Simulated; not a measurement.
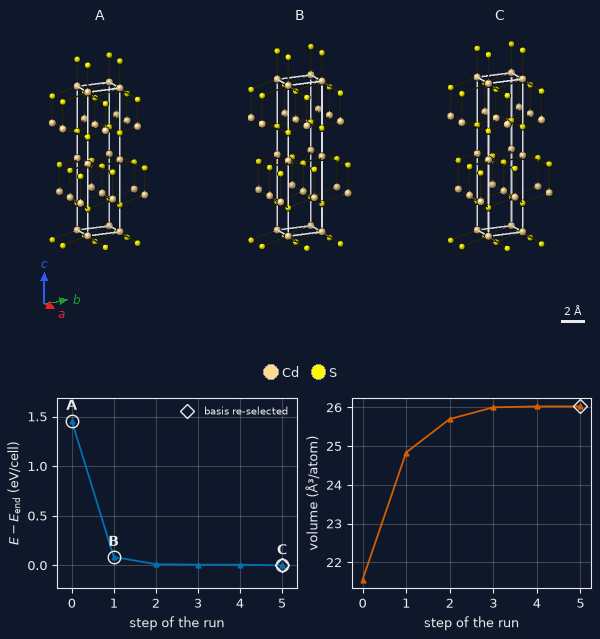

Frames of a relaxation of crystalline CdS (built on the 4H polytype type), marked on the history of the run. Style: ball-and-stick. Shown: the cell of the calculation, slightly off an axis.

Theory: DFT, PBE, plane waves, PAW.

The input:
```yaml
crystal:
  lattice:
    - [3.9353502208, 0.0, 0.0]
    - [-1.9676751104, 3.408113264, 0.0]
    - [0.0, 0.0, 12.852853821]
  atoms:
    - { symbol: Cd, position: [0.0, 0.0, 0.0] }
    - { symbol: Cd, position: [0.3333333333, 0.6666666667, 0.25] }
    - { symbol: Cd, position: [0.0, 0.0, 0.5] }
    - { symbol: Cd, position: [0.6666666667, 0.3333333333, 0.75] }
    - { symbol: S, position: [0.0, 0.0, 0.1875] }
    - { symbol: S, position: [0.3333333333, 0.6666666667, 0.4375] }
    - { symbol: S, position: [0.0, 0.0, 0.6875] }
    - { symbol: S, position: [0.6666666667, 0.3333333333, 0.9375] }
kpoints:
  mp_grid: { grid: [6, 6, 2] }
hamiltonian:
  xc: pbe
scf:
  occupations: { method: fermi_dirac, width: 0.02 }
relax:
  f_tol: 0.005
  cell: {}
```

Command:
```bash
dft run input.yaml --threads 2 --pin off --max-ram 20275MiB --backend cpu --events-out ev --progress --plain --runs-dir out
```

### Describe the path.

No atom moves by more than 0.005 Å relative to the cell. Cell: a = b 3.935 → 4.194 Å (+6.6 %), c 12.853 → 13.671 Å (+6.4 %). Volume +20.8 %. Near-neighbour distances that change, for instance: Cd1–S5 2.410 → 2.568 Å, Cd1–S8 2.410 → 2.565 Å. The space group stays P6_3mc (No. 186). Over 4 accepted moves (5 points after the start) the energy falls by 1.457 eV per cell of the calculation. The largest force component goes from 0.018 to 0.0014 eV/Å. Pressure: 15.51 GPa at the start and 0.01 GPa at the end. The SCF was repeated once at an unchanged geometry on a basis and grid sized afresh for the cell, which shifted the energy by 6.8 meV per cell of the calculation at most. Energy changes below include the shifts from bases selected anew. From step 0 to 1: volume +15.3 %, energy −1.372 eV per cell of the calculation. From step 1 to 5: volume +4.8 %, energy −84.7 meV per cell of the calculation.

The PBE relaxation behind this (8 atoms in its input) took 19 s of wall time on 2 threads of AMD EPYC 7R13 (Zen 3), with a peak memory of 0.71 GiB. The host was shared, so the time is rough. The program was a development build.
